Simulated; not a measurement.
```
CELL_PARAMETERS angstrom
3.06441 0.00000 3.06441
-3.06441 3.06441 0.00000
-12.25765 -12.25765 12.25765
ATOMIC_POSITIONS crystal
Ti 0.00000 0.00000 0.00000
Ti 0.66667 0.33333 0.33333
Ti 0.33333 0.66667 0.66667
Cl 0.33333 0.66667 0.29167
Cl 0.00000 0.00000 0.62500
Cl 0.66667 0.33333 0.95833
Cl 0.66667 0.33333 0.20833
Cl 0.33333 0.66667 0.54167
Cl 0.00000 0.00000 0.87500
Ti 0.33333 0.66667 0.16667
Ti 0.00000 0.00000 0.50000
Ti 0.66667 0.33333 0.83333
Cl 0.00000 0.00000 0.12500
Cl 0.66667 0.33333 0.45833
Cl 0.33333 0.66667 0.79167
Cl 0.33333 0.66667 0.04167
Cl 0.00000 0.00000 0.37500
Cl 0.66667 0.33333 0.70833
```

Space group Fm-3m (the run itself found R-3m); started from the fluorite prototype, which need not be the ambient phase; computed pressure about 10 GPa in this cell; the SCF solution may not be the lowest one; Hubbard U of 4 eV on Ti d only; the program warned that another magnetic order may lie lower; spin-polarised.

Level of theory: DFT PBE+U, scalar-relativistic, plane waves, PAW.

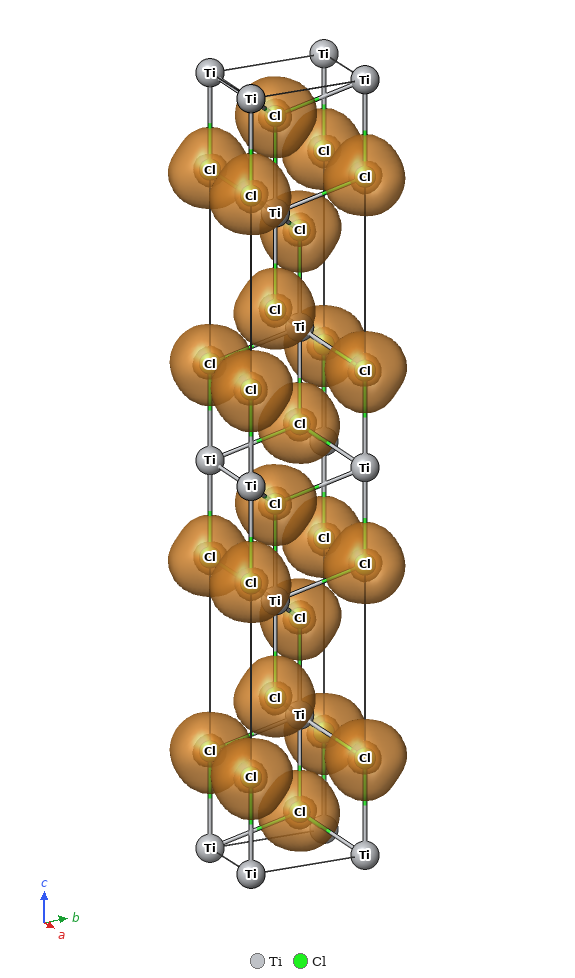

TiCl2. Isosurface of the electron localisation function at 0.75 (orange), seen slightly off an axis. Only the valence region is drawn (cores and ρ < 0.01 e/Å³ removed). Sticks mark near contacts.

In a PAW calculation such maps are meaningful between the atoms, not at the nuclei.

Identify the bonds, lone pairs and shells in this picture.

Answer. The ELF exceeds this value in twelve regions wrapped around Cl (the valence shell of each), counted in one cell of 18 atoms. Any copies at cell faces, edges or corners count once.

Values along some short contacts:
Ti–Cl (2.65 Å): the ELF peaks at about 0.90 in the valence shell of Cl, 0.8 Å from its nucleus, and is about 0.30 at the midpoint.

Which magnetic arrangement did the calculation end in?

Answer. Antiferromagnetic in this solution, which needn't be the ground state, with some nearest magnetic neighbours parallel and some opposed; site moments Ti: +1.6 μB (×3) and −1.6 μB (×3) in one cell of 18 atoms.

Time and hardware: the PBE+U single point behind this (6 atoms in its input) took 62 s on one thread of AMD EPYC (Zen 3), with a peak memory of 0.77 GiB. Command: `dft run input.yaml --threads 1 --pin off --max-ram 2560MiB --backend cpu --events-out ev --progress --plain --runs-dir out`. The host was shared, and the program was a development build.
